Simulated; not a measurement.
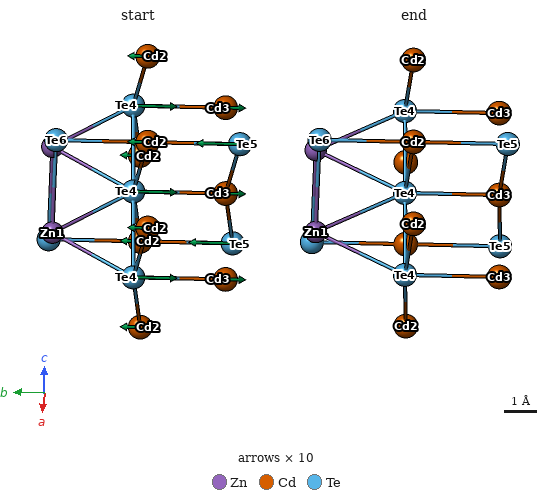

The structure of crystalline ZnCd$_{2}$Te$_{3}$ (built on the SrCu2O3-65 type type) before (left) and after (right) a relaxation, at one scale. The green arrows give the displacements (the part carried along by the change of the cell is left out), magnified 10 times.

The picture is a ball-and-stick view of the atoms within 5.0 Å of the atom that moves most (axes of the conventional cell (2 times the calculation's cell)), seen from a free direction. Lengths and directions refer to the drawn axes.

All numbers below come from an electronic-structure code, DFT, r2SCAN+rVV10, plane waves, PAW. Settings: plane-wave cutoff 500 eV; k-point mesh 4 × 4 × 8; occupations fermi dirac; smearing width 0.03 eV; no spin polarisation; cell and atoms relaxed; force threshold 0.01 eV/Å; at most 120 steps.

Q: Describe what moved and what it gained.

A: The energy falls by 0.224 eV per cell of the calculation in 6 accepted moves (8 points after the start). The largest force component goes from 0.18 to under 0.0001 eV/Å. The pressure goes from 1.79 to 0.00 GPa. At 2 points the geometry stayed and the basis and grid were re-selected for the new cell (energy shift of 2.3 meV per cell of the calculation at most each time). The largest moves relative to the cell, 0.14 Å, are those of Te4 and Te5. Te4 goes along −b. Largest moves by element: Te 0.14 Å, Cd 0.07 Å. Zn stays in place. Cell: a 5.798 → 5.979 Å (+3.1 %), b 16.746 → 17.536 Å (+4.7 %), c 3.223 → 3.076 Å (−4.6 %). Volume +3.0 %. Some distances before and after: Zn1–Te4 3.022 → 3.211 Å, Te4–Te4 3.223 → 3.076 Å, Cd2–Te4 2.919 → 2.993 Å, Cd2–Te6 2.897 → 2.967 Å. Bond angles that change, for instance: Te4–Cd2–Te4 166.6° → 174.3°, Te4–Cd2–Te5 96.7° → 92.8°, Te4–Cd2–Te6 83.3° → 87.2°. The space group stays Cmmm (No. 65).

The r2SCAN+rVV10 relaxation behind this (6 atoms in its input) took 4.4 min (wall time) on 2 threads of Arm Neoverse V2, with a peak memory of 1.5 GiB. Command: `dft run input.yaml --threads 2 --pin off --max-ram 2211MiB --backend cpu --events-out ev --progress --plain --runs-dir out`. The host was shared, so the time is rough. The program was a development build.
